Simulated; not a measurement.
TaMoW

```
CELL_PARAMETERS angstrom
3.06090 0.00000 0.00000
0.00000 3.06090 0.00000
0.00000 0.00000 5.95107
ATOMIC_POSITIONS crystal
Ta 0.50000 0.50000 0.32757
Mo 0.00000 0.00000 0.03285
W 0.50000 0.50000 0.77339
```

Space group P4mm; a structure generated by program, which may or may not match a known phase; computed without spin polarisation.

Level of theory: DFT PBE, scalar-relativistic, plane waves, PAW.

Predict the valence pseudo-density and electron localisation function between the atoms.

Answer. Ta–W (2.65 Å): the density is about 0.46 e/Å³ at the midpoint; the ELF is about 0.40 at the midpoint.
Mo–W (2.66 Å): the density is about 0.46 e/Å³ at the midpoint; the ELF is about 0.35 at the midpoint.
Ta–Mo (2.79 Å): the density is about 0.35 e/Å³ at the midpoint; the ELF is about 0.30 at the midpoint.

Does the calculation give a band gap?

Answer. It has no gap at the Fermi level in this calculation.

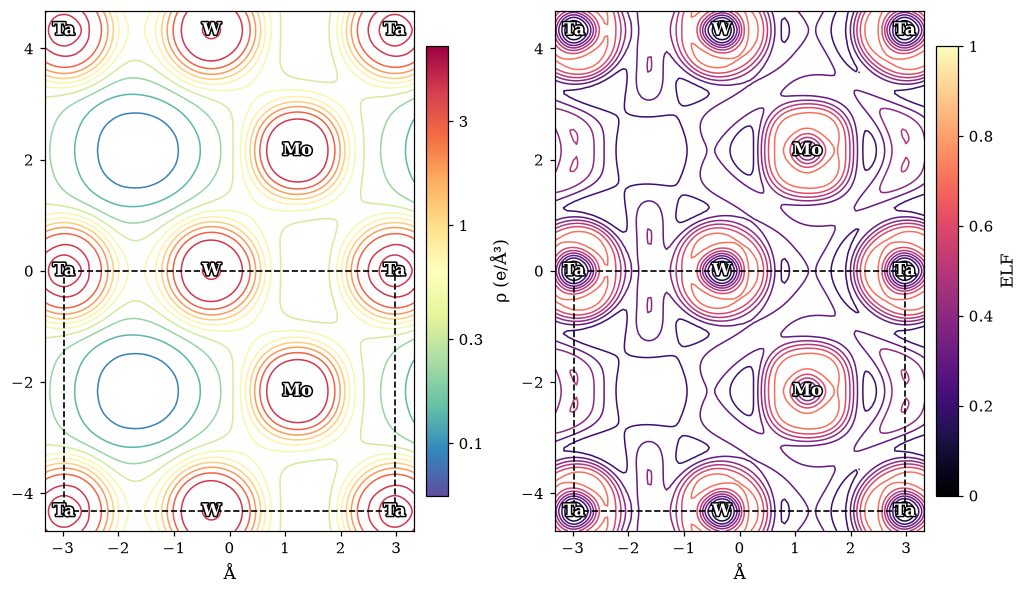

Computed valence pseudo-density and electron localisation function on the (11̄0) plane of the conventional cell, in this order. 

In a PAW calculation such maps are meaningful between the atoms, not at the nuclei.

Timing: the PBE cell relaxation behind this (3 atoms in its input) took 3.5 min of wall time on one thread of AMD EPYC 7R43 (Zen 3), with a peak memory of 0.66 GiB. Command: `dft run input.yaml --threads 1 --pin off --max-ram 2560MiB --backend cpu --events-out ev --progress --plain --runs-dir out`. The host was shared, so the time is rough. The program was a development build.
